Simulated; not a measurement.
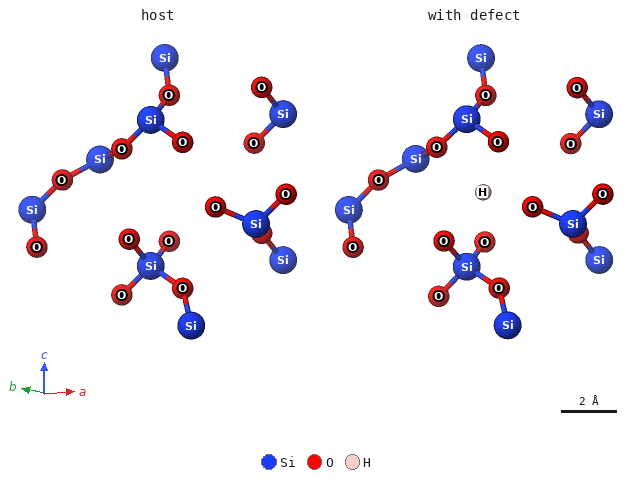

Left: perfect SiO$_{2}$. Right: the same region with one point defect, after relaxing the atoms in a supercell of 72 sites. A ball-and-stick model of the atoms within 5.4 Å of one point, in a slice 3.4 Å thick across the line of sight, seen from a free direction.

These are results of an electronic-structure code, DFT, PBEsol, PAW, plane waves, not measurements. Settings: plane-wave cutoff 420 eV; k-point mesh 1 × 1 × 1; mesh shifted by (0.25, 0.25, 0.25); collinear spin. Fermi-Dirac smearing of 0.01 eV. The axes drawn are those of the host's conventional cell.

What kind of defect was made?

Answer. An extra hydrogen atom is put between the host's atoms (an interstitial).

The charge state of the cell is 0.

What does the relaxation do around it?

Answer. The H atom starts at a place that has, in the undisturbed host, about 7 O at 2.28 to 2.74 Å, 2 Si at 2.47 to 2.48 Å around it and ends with 8 O at 2.33 to 2.72 Å, 2 Si at 2.47 Å. Of the host's atoms, an oxygen atom moves furthest from its site, by 0.08 Å. The cell's net moment is 1.00 μB.

Cost: the PBEsol relaxation behind this (73 atoms in its input) took 79 s (wall time) on 7 threads of Arm Neoverse V2. The machine was shared with other jobs. The program was a development build.
